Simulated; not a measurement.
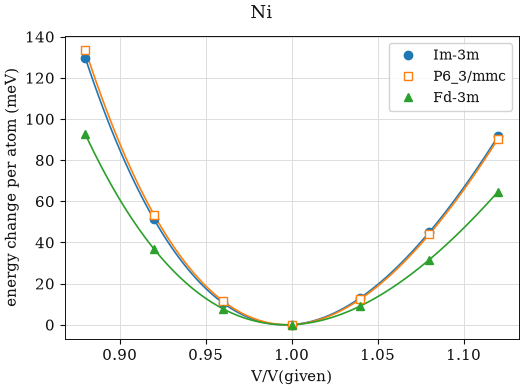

**Figure.** Energy change per atom against V/V(given), with one curve for each structure, for Ni. Each energy curve has its own zero, so the curves don't rank the structures.

Settings that differ: Im-3m: k mesh 18×18×18; P6_3/mmc: k mesh 17×17×5; Fd-3m: k mesh 12×12×12; V(given) differs: Im-3m 10.41 Å³/atom, P6_3/mmc 10.37 Å³/atom, Fd-3m 15.65 Å³/atom.

The fitted equilibrium volumes, smallest first, are P6_3/mmc 10.34, Im-3m 10.38, Fd-3m 15.60 Å³/atom. The fitted bulk moduli, smallest first, are Fd-3m 109, Im-3m 231, P6_3/mmc 233 GPa.

Method: plane-wave DFT, scalar-relativistic PAW made under PBE with cores redone for the functional, no dispersion; the given relaxed cell is scaled uniformly, energy at zero smearing counts from the unscaled cell, pressure at the given Fermi-Dirac smearing is positive in compression. Level: PBEsol, no spin polarisation.

```
       setting   value
   wave cutoff  420 eV
smearing width  0.1 eV
```

Note: held non-magnetic: a magnetic state may lie lower.

One of the inputs:
```
crystal:
  lattice:
    - [2.4120572072, 0.0, 0.0]
    - [-1.2060286036, 2.0889028168, 0.0]
    - [0.0, 0.0, 7.9017844475]
  atoms:
    - { symbol: Ni, position: [1.0, 1.0, 0.0] }
    - { symbol: Ni, position: [1.0, 1.0, 0.5] }
    - { symbol: Ni, position: [0.3333333333, 0.6666666667, 0.25] }
    - { symbol: Ni, position: [0.6666666667, 0.3333333333, 0.75] }
hamiltonian:
  xc: pbesol
  pseudopotentials:
    kind: paw
    paw:
      Ni: "pseudopotentials/Ni.paw"
basis:
  ecutwfc: 420
  fft_grid_basis: typed
kpoints:
  mp_grid: { grid: [17, 17, 5], shift: [0, 0, 0] }
magnetization:
  spin_polarized: false
scf:
  occupations: { method: fermi_dirac, width: 0.1 }
  lower_state_search: "off"
output:
  stress: true
```

Time and hardware: 21 timed runs behind this (PBEsol equation of state) needed 0.57 to 7.8 s of wall time each (median 1.3 s), on 2 threads of Arm Neoverse V1 (where recorded). Some hosts were shared, so the times are rough. The program was a development build.
